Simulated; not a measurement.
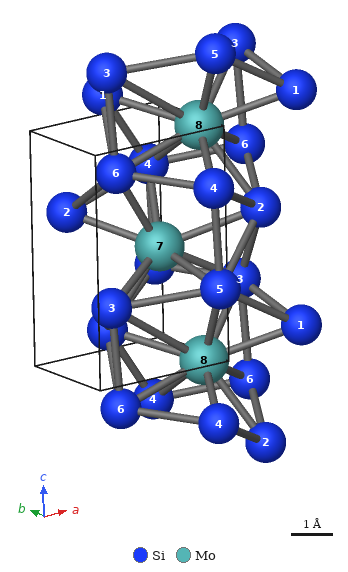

Starting structure of crystalline Si₃Mo (a generated structure, set up in P1) (coarse preliminary run). The picture is a ball-and-stick view of the cell of the calculation, seen slightly off an axis.

Level of theory: DFT PBE, scalar-relativistic, plane waves, PAW.

Input
```yaml
crystal:
  lattice:
    - [4.6354027614, 0.0, 0.0]
    - [2.0547544222, 4.2105884574, 0.0]
    - [0.5044158787, 0.1532734002, 5.8412349345]
  atoms:
    - { symbol: Si, position: [0.4365319386, 0.7391217457, 0.1259715889] }
    - { symbol: Si, position: [0.2403323523, 0.9375956087, 0.6299867507] }
    - { symbol: Si, position: [0.2479837506, 0.2908066082, 0.28889535] }
    - { symbol: Si, position: [0.7900216239, 0.7577908277, 0.7860742209] }
    - { symbol: Si, position: [0.8636350751, 0.8350806815, 0.3414889121] }
    - { symbol: Si, position: [0.3362014742, 0.3563129642, 0.8441326897] }
    - { symbol: Mo, position: [0.6880734471, 0.4081253308, 0.4843453577] }
    - { symbol: Mo, position: [0.8972203382, 0.1751662331, 0.99910513] }
basis:
  ecutwfc: 420
kpoints:
  mp_grid: { grid: [4, 4, 4] }
hamiltonian:
  xc: pbe
scf:
  occupations: { method: gaussian, width: 0.1 }
  lower_state_search: "off"
output:
  forces: true
  stress: true
  eigenvalues: true
relax:
  adjacent_minimum: "off"
  f_tol: 0.04
  max_steps: 70
  cell: { stress_tol: 0.4 }
```

Command:
```bash
dft run input.yaml --threads 1 --pin off --max-ram 2560MiB --backend cpu --events-out ev --progress --plain --runs-dir out
```

Where does the relaxation end?

The largest move relative to the cell is that of Si5, 0.33 Å along [−3 3 −1]. Largest moves by element: Si 0.33 Å, Mo 0.22 Å. Cell: a 4.635 → 4.628 Å (−0.2 %), b 4.685 → 4.628 Å (−1.2 %), c 5.865 → 5.938 Å (+1.2 %), α 86.5° → 90.0°, β 85.1° → 89.9°, γ 64.0° → 65.9°. Volume +1.8 %. Near-neighbour distances that change, for instance: Si3–Mo8 3.169 → 3.608 Å, Si4–Si5 2.624 → 3.042 Å, Si3–Si6 2.626 → 3.040 Å, Si3–Si6 (another image) 3.366 → 3.056 Å. Within 0.06 Å the space group is P1 at the start and Cmc2_1 at the end; at a tighter tolerance it can be lower. Over 4 accepted moves (6 points after the start) the energy falls by 72.7 meV per atom. Largest force component: 1.2 eV/Å at the start, 0.032 eV/Å at the end. The pressure goes from 0.93 to −0.17 GPa. The line search rejected the trial step at point 4 of the run, counted from 0. At 1 point the geometry stayed and the basis and grid were re-selected for the new cell (energy shift of 0.1 meV per atom at most each time).

Final geometry:

```
Si Mo
1.0
     4.62291   -0.08853   -0.19388
     1.96880    4.18635   -0.13545
     0.25582    0.07550    5.93204
Si Mo
6 2
Direct
  0.41345 0.71273 0.12777
  0.21229 0.91354 0.62739
  0.23373 0.32462 0.31769
  0.82471 0.73360 0.81809
  0.80064 0.89074 0.31904
  0.39086 0.30057 0.81897
  0.69523 0.42910 0.48558
  0.92909 0.19510 0.98546
```

After the run, drawn alike:

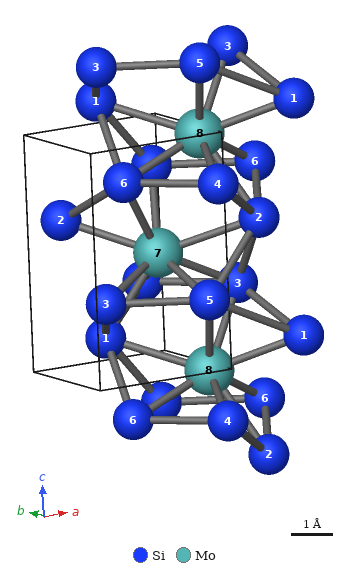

Time and hardware: the PBE cell relaxation behind this (8 atoms in its input) took 85 s on one thread of Intel Xeon at 2.7 GHz, with a peak memory of 0.43 GiB. The host was shared, and the program was a development build.
